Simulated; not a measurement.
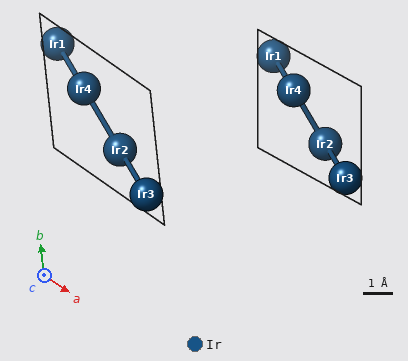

Two geometries of a crystal of Ir (built on the alpha-gallium_64 type) (coarse preliminary run), drawn at one scale. One is the start of a relaxation, the other its converged end. A ball-and-stick model of the cell of the calculation, seen along the c axis.

Level of theory: DFT r2SCAN, scalar-relativistic, plane waves, PAW. Set-up: plane-wave cutoff 500 eV; k-point mesh 6 × 6 × 4; occupations gaussian; smearing width 0.1 eV; no spin polarisation; cell and atoms relaxed; force threshold 0.04 eV/Å; at most 70 steps.

### Which geometry has the lower energy?

The left one is the relaxed one. Case: alpha-gallium type (Cmce, No. 64). The largest moves relative to the cell, 0.31 Å, are those of Ir1, Ir2, Ir3 and Ir4. Ir3 goes roughly along [0 −1 3]. The volume changes by +4.4 %, with a = b 4.076 → 4.661 Å (+14.4 %), c 4.148 → 3.844 Å (−7.3 %), γ 118.9° → 131.1°. Some distances before and after: Ir1–Ir2 3.423 → 2.724 Å, Ir1–Ir2 (another image) 2.513 → 2.725 Å, Ir1–Ir3 2.238 → 2.449 Å, Ir1–Ir4 2.485 → 2.629 Å. New near contacts form: Ir1–Ir2 (3.42 → 2.72 Å), Ir3–Ir4 (3.42 → 2.72 Å). The space group (tolerance 0.01 Å) goes from Cmce (No. 64) to Fmmm (No. 69). After 8 accepted moves (9 points after the start) the energy has fallen by 536 meV per atom. Largest force component: 0.85 eV/Å at the start, 0.0038 eV/Å at the end. Pressure: 50.08 GPa at the start and 0.05 GPa at the end. The SCF was repeated once at an unchanged geometry on a basis and grid sized afresh for the cell, which shifted the energy by 2.2 meV per atom at most.

Limits of the set-up: the k-point mesh may be coarse for a cell with partly filled bands.

The r2SCAN cell relaxation behind this (4 atoms in its input) took 2.2 min of wall time on one thread (processor not recorded). The program was a development build.
